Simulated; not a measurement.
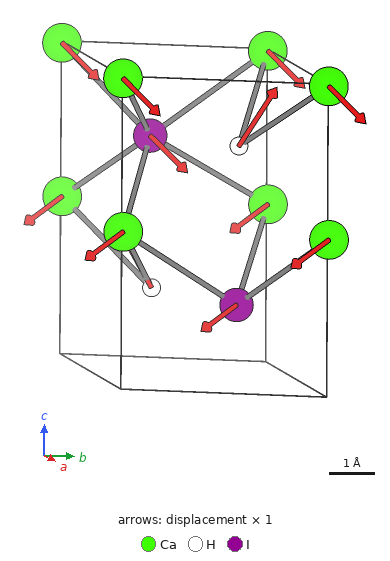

A relaxation of a crystal of CaHI (built on the LiBC-194 type type). The starting structure is drawn; red arrows show the displacements (the part carried along by the change of the cell is left out), at their true length.

Style: ball-and-stick. Shown: the cell of the calculation, reduced to other axes, slightly off an axis. Lengths and directions refer to the drawn axes.

Case: shaken.

All numbers below come from DFT, PBEsol, plane waves, PAW. Settings: plane-wave cutoff 420 eV; k-point mesh 6 × 6 × 4; occupations fermi dirac; smearing width 0.05 eV; no spin polarisation; cell and atoms relaxed; force threshold 0.01 eV/Å; at most 120 steps.

What happened in the run?

Answer. Over 21 accepted moves (24 points after the start) the energy falls by 688 meV per atom. The largest force component goes from 0.34 to 0.003 eV/Å. The pressure goes from −0.10 to 0.01 GPa. The line search rejected the trial step at point 17 of the run, counted from 0. At 2 points the geometry stayed and the basis and grid were re-selected for the new cell (energy shift of 12.7 meV per atom at most each time). The largest moves relative to the cell, 1.89 Å, are those of H atoms. By element the largest moves are H 1.89 Å, Ca 1.42 Å, I 1.35 Å. The volume changes by −5.3 %, with a 4.650 → 3.980 Å (−14.4 %), b 4.686 → 3.980 Å (−15.1 %), c 7.094 → 9.294 Å (+31.0 %), α 89.5° → 90.0°, β 89.0° → 90.0°, γ 60.6° → 60.0°. Some distances before and after: Ca–I 5.639 → 3.268 Å, Ca–I 5.614 → 3.268 Å, Ca–I 3.181 → 5.149 Å, Ca–I 3.278 → 5.150 Å. New near contacts form: Ca–H (3.21 → 2.30 Å), Ca–H (3.22 → 2.30 Å), Ca–I (5.61 → 3.27 Å), Ca–I (5.64 → 3.27 Å). Near contacts open: Ca–I (3.18 → 5.15 Å), Ca–I (3.28 → 5.15 Å). Among the angles between lasting bonds that change: I–Ca–I 86.1° → 138.8°, I–Ca–I 86.7° → 138.8°, I–Ca–I 88.1° → 138.8°. The space group (tolerance 0.01 Å) goes from P1 (No. 1) to P6_3/mmc (No. 194).

Time and hardware: the PBEsol relaxation behind this (6 atoms in its input) took 1.9 min on 2 threads of AMD EPYC 9R45 (Zen 5), with a peak memory of 0.69 GiB. The command was `dft run input.yaml --threads 2 --pin off --max-ram 2211MiB --backend cpu --events-out ev --progress --plain --runs-dir out`. The host was shared, and the program was a development build.
